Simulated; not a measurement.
Tl: band-structure calculation

Tl (Pm-3m, 1 atom in the cell), computed with DFT, PBE, all-electron LAPW, scalar-relativistic, no spin polarisation.

Its volume is 0.40 times that of the source entry. It belongs to a series of runs on one base structure; here: volume scaled by 0.4, LAPW.

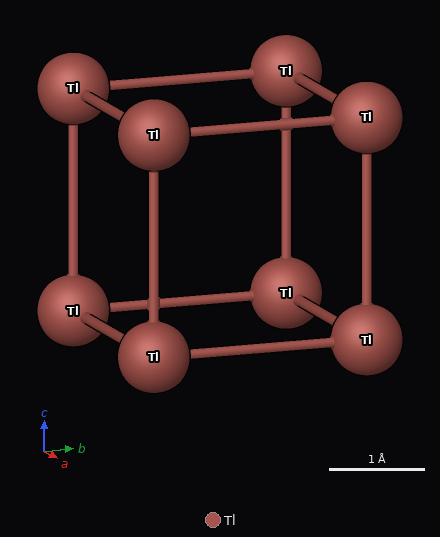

*The structure (ball-and-stick view of the cell of the calculation, seen slightly off an axis). An atom can appear more than once, as a periodic image.*

Near neighbours in the periodic cell (some may lie outside the picture): Tl has 6 Tl at 2.40 Å.

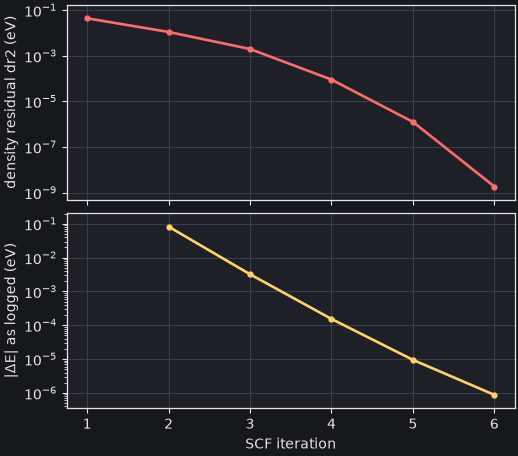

*Convergence of the self-consistent field: density residual dr2 and size of the energy change against the SCF iteration.*

The residual falls at every step.

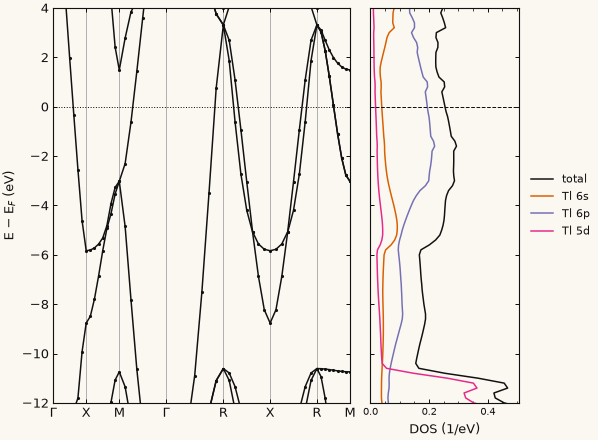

*Band structure along Γ–X–M–Γ–R–X–R–M and density of states (projected on atomic shells), with energies from the Fermi level.*

Bands cross the Fermi level: a metal at this level of theory.

The input and output of the run follow.

### The input
```yaml
crystal:
  lattice:
    - [2.3958017933, 0.0, 0.0]
    - [0.0, 2.3958017933, 0.0]
    - [0.0, 0.0, 2.3958017933]
  atoms:
    - { symbol: Tl, position: [0.0, 0.0, 0.0] }
kpoints:
  mp_grid: { grid: [12, 12, 12] }
  band_path:
    path:
      - [0.0, 0.0, 0.0]
      - [0.0, 0.5, 0.0]
      - [0.5, 0.5, 0.0]
      - [0.0, 0.0, 0.0]
      - [0.5, 0.5, 0.5]
      - [0.0, 0.5, 0.0]
      - [0.5, 0.5, 0.5]
      - [0.5, 0.5, 0.0]
    npoints: 8
scf:
  occupations: { method: fermi_dirac, width: 0.08 }
hamiltonian:
  xc: pbe
  pseudopotentials: { kind: all_electron, lapw: { basis_error: 0.001 } }
output:
  forces: true
  stress: true
  eigenvalues: true
  populations: true
  dos: { projected: true, de: 0.2, e_range: [-14, 8] }
```

Launch command:
```bash
dft run input.yaml --threads 1 --pin off --max-ram 2048MiB --backend cpu --events-out ev --progress --plain --runs-dir out
```

### The program's output
```
Tl: projections on atomic orbitals take those of the free atom 1s2 2s2 2p6 3s2 3p6 3d10 4s2 4p6 4d10 4f14 5s2 5p6 5d10 6s2 6p1, of charge +0.00 (hamiltonian.pseudopotentials.projection_atoms)
LAPW: plane waves up to 10.036 Å⁻¹, error target 1.0e-3 eV per atom; small_component_spin mean_spin; Tl in spheres of 1.198 Å, 45 of its electrons in bands, Dirac shells [] (how accurate: hamiltonian.pseudopotentials.lapw.basis_error, Limitations)
Engine: dft, x86_64-unknown-linux-gnu
Pseudopotentials: kind: all_electron
Pseudopotential: Tl, LAPW, valence charge 45, lapw/all_electron/scalar/gaussian/Tl, Koelling and Harmon's equation, gaussian nucleus
Functional definition: PBE
  parameter kappa = 0.804
  parameter beta = 0.06672455060314922
  exchange = pbe_x(kappa = kappa, mu = beta*pi^2/3)
  correlation = pbe_c(beta = beta)
Crystal: 1 atoms, lattice volume = 13.752 Å³
Basis set: ecut = 383.7474536010215 eV, 251 PW (Γ), exchange–correlation at level 2
Bands: 27, of which v1, the nominal top of the filled ones, is band 23 counted from 1 (22 counted from 0)
Symmetry: 48 space group operations
Space group: Pm-3m (ITA 221), of the structure as read, at distance tolerance 2.4e-5 Å
k-points: 84 of 1728
Non-local potential: Tl, projectors of the file, none
Initial density: superposition of atomic densities (chi_scale 0.1, normalization cell)
Initial wavefunctions: plane waves of lowest kinetic energy (no species holds an atomic orbital)
Functional: x = pbe(κ = 0.804, μ = 0.2195149727645171), c = pbe(β = 0.06672455060314922)
iter 1 solved again at ethr=9.76e-5 eV; its pass at ethr=1.00e-1 eV (dr2=4.39e-2 eV) is discarded
SCF iter   1: F=—  HF=-550770.075681 eV  |F-HF|=—  |Δ(HF+E_count)|=         —  Δρ=2.63e-2  dr2=4.42e-2  ethr=9.76e-5  ⟨swp⟩=3.1  Hψ=14570  notcnv=0
preconditioner: auto → none  [metal: Δε(μ)=0.166 eV  Ē_g=24.039 eV  σ=0.080 eV  W_gap=0.46  n_scr=6 (ndim 8)  ℏωp=36.1 eV  f_vac=0.020  D(μ)=0.21/eV (n_scr^D=0)  sad-step TF]
SCF iter   2: F=—  HF=-550769.992958 eV  |F-HF|=—  |Δ(HF+E_count)|=   8.27e-2  Δρ=1.31e-2  dr2=1.11e-2  ethr=9.76e-5  ⟨swp⟩=2.3  Hψ=6872  notcnv=0
SCF iter   3: F=—  HF=-550769.989730 eV  |F-HF|=—  |Δ(HF+E_count)|=   3.23e-3  Δρ=5.54e-3  dr2=1.99e-3  ethr=2.47e-5  ⟨swp⟩=2.0  Hψ=6472  notcnv=0
iter 4 solved again at ethr=2.01e-7 eV; its pass at ethr=4.42e-6 eV (dr2=9.05e-5 eV) is discarded
SCF iter   4: F=—  HF=-550769.989884 eV  |F-HF|=—  |Δ(HF+E_count)|=   1.54e-4  Δρ=1.17e-3  dr2=9.03e-5  ethr=2.01e-7  ⟨swp⟩=2.0  Hψ=11149  notcnv=0
SCF iter   5: F=—  HF=-550769.989893 eV  |F-HF|=—  |Δ(HF+E_count)|=   9.49e-6  Δρ=1.25e-4  dr2=1.26e-6  ethr=2.01e-7  ⟨swp⟩=2.8  Hψ=6559  notcnv=0
SCF iter   6: F=-550769.989894 eV  HF=-550769.989894 eV  |F-HF|=4.31e-9  |Δ(HF+E_count)|=   8.74e-7  Δρ=6.28e-6  dr2=1.84e-9  ethr=2.80e-9  ⟨swp⟩=3.0  Hψ=6664  notcnv=0
SCF 1 converged in 6 iterations: F = -550769.989894 eV  dr2 = 1.84e-9
NSCF: frozen V_eff on 57 k-points
SCF converged after 6 iterations
Free energy (F): -550769.989894 eV
Harris-Foulkes:  -550769.989894 eV  (|F-HF|=4.31e-9)
Internal energy: -550769.985309 eV  (E = F + TS)
E sigma→0 (E₀):  -550769.987602 eV
Entropy (-TS):   -0.004584 eV (-4.584 meV/atom)
Fermi energy:    37.702856 eV
--- Per-component energies (eV) ---
  E_band       = -4484.518419
  E_kinetic    = 632604.164137
  E_xc         = -10366.829304
  E_electrostatic = -1173007.320142  (all electrons and nuclei)
  E_smearing   = -0.004584  (= −TS)
  E_closure    = 0.000000  (closes the sum)
  E_atoms      = -550774.001859  (free atoms, spherical and without spin; not in F)
  Σ components = -550769.989894   (vs F -550769.989894, Δ=0.00e0)
  Basis errors (estimates in eV, not in F): energy 3.2e-4 per atom: plane waves 3.1e-4 (1.7e-4 summed), levels above the bands 2.0e-72, relativity 6.8e-8, radial functions 1.1e-5, core shells 1.2e-6; eigenvalues (radial functions only) 6.5e-6; not estimated: angular momenta, meshes, grids; target (lapw.basis_error) 1.0e-3; muffin-tin radii Tl 1.198 Å
--- Forces (eV/Å), atoms counted from 1 ---
  atom   1  Tl    -0.00000000    -0.00000000     0.00000000
  max |Σ_I F_I| component: 7.56e-31 eV/Å
--- Stress (GPa, compression-positive) ---
      252.287881       0.000000       0.000000
        0.000000     252.287881       0.000000
        0.000000       0.000000     252.287881
  P = ⅓ Tr σ = 252.2879 GPa (2522.879 kbar)
--- Band table (eV; the first three rows and the last of 84) ---
  k-point 0: bands = ["-335.1503", "-335.1503", "-335.1475", "-335.1475", "-335.1475", "-91.7654", "-74.7620", "-74.7620", "-74.7620", "-74.7610", "-74.7610", "-74.7610", "-74.7573", "-36.8679", "-36.8679", "-36.8679", "19.2778", "19.3175", "19.3175", "25.2904", "25.2904", "25.2904", "47.3921", "47.3921", "47.3921", "54.6837", "56.5706"]
  k-point 1: bands = ["-335.1503", "-335.1503", "-335.1475", "-335.1475", "-335.1475", "-91.7635", "-74.7622", "-74.7620", "-74.7620", "-74.7610", "-74.7609", "-74.7609", "-74.7573", "-36.9020", "-36.8652", "-36.8652", "19.3505", "19.3725", "19.6633", "25.1347", "25.1347", "25.3030", "45.7932", "47.7669", "47.7669", "55.3573", "55.3732"]
  k-point 2: bands = ["-335.1503", "-335.1503", "-335.1475", "-335.1475", "-335.1475", "-91.7582", "-74.7627", "-74.7619", "-74.7619", "-74.7610", "-74.7608", "-74.7608", "-74.7573", "-36.9947", "-36.8578", "-36.8578", "19.4414", "19.5810", "20.7373", "24.7272", "24.7272", "25.3377", "42.8078", "48.8056", "48.8056", "53.3522", "55.4538"]
  k-point 83: bands = ["-335.1503", "-335.1503", "-335.1475", "-335.1475", "-335.1475", "-91.6802", "-74.7640", "-74.7640", "-74.7640", "-74.7598", "-74.7598", "-74.7598", "-74.7578", "-37.2661", "-37.2661", "-37.2661", "20.5361", "20.5361", "20.5361", "27.0930", "27.0930", "41.0138", "41.0138", "41.0138", "41.7136", "48.6535", "50.6674"]
--- Löwdin populations: 1 site ---
  site symbol       q [e]
     0     Tl     80.9764
  spilling = 0.000291 (of n_electrons = 81.000000)
```

### File dos.tsv
```
# E-E_F[eV]	g_bin_mean(E)[states/eV]	N(E)
# format = dft-dos/2
# fermi_ev = 37.702856
# fermi_mp_grid = 12 12 12
# fermi_mp_shift = 0 0 0
# tetrahedron_fermi_ev = 37.780093
# g_bin_mean(E): the states in a bin one row spacing wide, centred on E, divided by that spacing. States that the method places at a single energy (under output.dos.method: tetrahedron, those of a tetrahedron whose four corners have one energy) are counted whole in the row whose bin holds that energy (on the edge of two bins, in the lower row). The sum of g_bin_mean over a run of rows, times the row spacing, is the number of states from half a spacing under the first of them to half a spacing over the last (a plain sum, not the trapezoid rule).
-14.000000	1.529223e0	3.933975e1
-13.800000	1.232566e0	3.961223e1
-13.600000	1.342749e0	3.984906e1
-13.400000	1.965967e0	4.018088e1
-13.200000	1.944124e0	4.059725e1
-13.000000	1.706163e0	4.095195e1
-12.800000	1.614281e0	4.129050e1
-12.600000	1.427071e0	4.158907e1
-12.400000	1.038607e0	4.185085e1
-12.200000	5.197260e-1	4.199257e1
-12.000000	4.556046e-1	4.208780e1
-11.800000	4.252208e-1	4.217549e1
-11.600000	4.208219e-1	4.225917e1
-11.400000	4.675374e-1	4.234683e1
-11.200000	4.558197e-1	4.244234e1
-11.000000	3.667592e-1	4.252569e1
-10.800000	2.533148e-1	4.258799e1
-10.600000	1.649173e-1	4.262803e1
-10.400000	1.543544e-1	4.265864e1
-10.200000	1.575386e-1	4.268981e1
-10.000000	1.611587e-1	4.272168e1
-9.800000	1.647740e-1	4.275427e1
-9.600000	1.686313e-1	4.278760e1
-9.400000	1.730206e-1	4.282176e1
-9.200000	1.772213e-1	4.285680e1
-9.000000	1.810585e-1	4.289263e1
-8.800000	1.848619e-1	4.292922e1
-8.600000	1.876671e-1	4.296653e1
-8.400000	1.876182e-1	4.300414e1
-8.200000	1.848496e-1	4.304142e1
-8.000000	1.820707e-1	4.307809e1
-7.800000	1.799821e-1	4.311429e1
-7.600000	1.778294e-1	4.315008e1
-7.400000	1.759198e-1	4.318542e1
-7.200000	1.747060e-1	4.322050e1
-7.000000	1.729665e-1	4.325527e1
-6.800000	1.716002e-1	4.328971e1
-6.600000	1.705300e-1	4.332392e1
-6.400000	1.693516e-1	4.335792e1
-6.200000	1.679913e-1	4.339165e1
-6.000000	1.665208e-1	4.342511e1
-5.800000	1.720122e-1	4.345830e1
-5.600000	2.006297e-1	4.349550e1
-5.400000	2.221326e-1	4.353801e1
-5.200000	2.365029e-1	4.358412e1
-5.000000	2.427111e-1	4.363212e1
-4.800000	2.474688e-1	4.368116e1
-4.600000	2.506072e-1	4.373102e1
-4.400000	2.522339e-1	4.378133e1
-4.200000	2.532709e-1	4.383188e1
-4.000000	2.544878e-1	4.388265e1
-3.800000	2.557452e-1	4.393365e1
-3.600000	2.594167e-1	4.398513e1
-3.400000	2.661460e-1	4.403741e1
-3.200000	2.796834e-1	4.409208e1
-3.000000	2.863570e-1	4.414899e1
-2.800000	2.838725e-1	4.420605e1
-2.600000	2.828017e-1	4.426265e1
-2.400000	2.834856e-1	4.431927e1
-2.200000	2.838721e-1	4.437602e1
-2.000000	2.837962e-1	4.443280e1
-1.800000	2.837355e-1	4.448945e1
-1.600000	2.931624e-1	4.454728e1
-1.400000	2.878232e-1	4.460559e1
-1.200000	2.753416e-1	4.466172e1
-1.000000	2.725049e-1	4.471650e1
-0.800000	2.694700e-1	4.477071e1
-0.600000	2.663782e-1	4.482429e1
-0.400000	2.628351e-1	4.487726e1
-0.200000	2.576463e-1	4.492928e1
0.000000	2.539896e-1	4.498044e1
0.200000	2.504651e-1	4.503088e1
0.400000	2.469007e-1	4.508062e1
0.600000	2.432240e-1	4.512963e1
0.800000	2.528335e-1	4.517879e1
1.000000	2.513549e-1	4.522970e1
1.200000	2.334254e-1	4.527822e1
1.400000	2.272746e-1	4.532426e1
1.600000	2.230020e-1	4.536919e1
1.800000	2.223680e-1	4.541367e1
2.000000	2.225697e-1	4.545820e1
2.200000	2.231341e-1	4.550265e1
2.400000	2.297118e-1	4.554791e1
2.600000	2.299900e-1	4.559410e1
2.800000	2.231649e-1	4.563948e1
3.000000	2.245636e-1	4.568344e1
3.200000	2.561766e-1	4.573205e1
3.400000	2.517528e-1	4.578306e1
3.600000	2.461719e-1	4.583295e1
3.800000	2.396215e-1	4.588125e1
4.000000	2.466746e-1	4.592969e1
4.200000	2.721340e-1	4.598087e1
4.400000	3.227489e-1	4.603967e1
4.600000	3.774630e-1	4.611059e1
4.800000	3.932276e-1	4.618818e1
5.000000	3.861850e-1	4.626689e1
5.200000	3.889776e-1	4.634334e1
5.400000	4.168881e-1	4.642380e1
5.600000	4.459789e-1	4.650999e1
5.800000	4.680014e-1	4.660181e1
6.000000	4.674210e-1	4.669591e1
6.200000	4.498735e-1	4.678844e1
6.400000	4.489828e-1	4.687689e1
6.600000	4.638225e-1	4.696829e1
6.800000	4.719845e-1	4.706213e1
7.000000	4.653929e-1	4.715599e1
7.200000	4.608674e-1	4.724866e1
7.400000	4.593063e-1	4.734061e1
7.600000	4.506535e-1	4.743184e1
7.800000	4.401554e-1	4.752091e1
8.000000	4.229771e-1	4.760753e1
```

### File populations.tsv
```
# site	symbol	l	j	q
# orbitals = lowdin
# n_electrons = 81.000000
# spilling = 0.000291
# projection_atom_Tl: 1s2 2s2 2p6 3s2 3p6 3d10 4s2 4p6 4d10 4f14 5s2 5p6 5d10 6s2 6p1
0	Tl	0_1S	-	1.999999
0	Tl	0_2S	-	1.999945
0	Tl	0_3S	-	1.999321
0	Tl	0_4S	-	1.993682
0	Tl	0_5S	-	1.931972
0	Tl	0_6S	-	1.031577
0	Tl	1_2P	-	6.000000
0	Tl	1_3P	-	5.999988
0	Tl	1_4P	-	5.999333
0	Tl	1_5P	-	5.951170
0	Tl	1_6P	-	2.191776
0	Tl	2_3D	-	10.000000
0	Tl	2_4D	-	9.999974
0	Tl	2_5D	-	9.877716
0	Tl	3_4F	-	13.999981
```

### Summary

- outcome: converged
- space group (tolerance 0.01 Å): Pm-3m (221)
- electrons in bands (core shells apart): 45
- free energy: −550769.9899 eV
- Fermi energy: 37.703 eV
- pressure: 252.29 GPa
- electronic character: metal
- largest force (length of the vector): under 0.001 eV/Å
- hardware: 1 thread of Intel Xeon (Granite Rapids), 32 GiB of memory available, shared host
- wall time: 7.7 s
- peak memory: 0.37 GiB

### Notes

Spin–orbit coupling is left out, which matters for Tl. The cell is under a pressure of 252 GPa at this level, so it is not at its equilibrium volume.
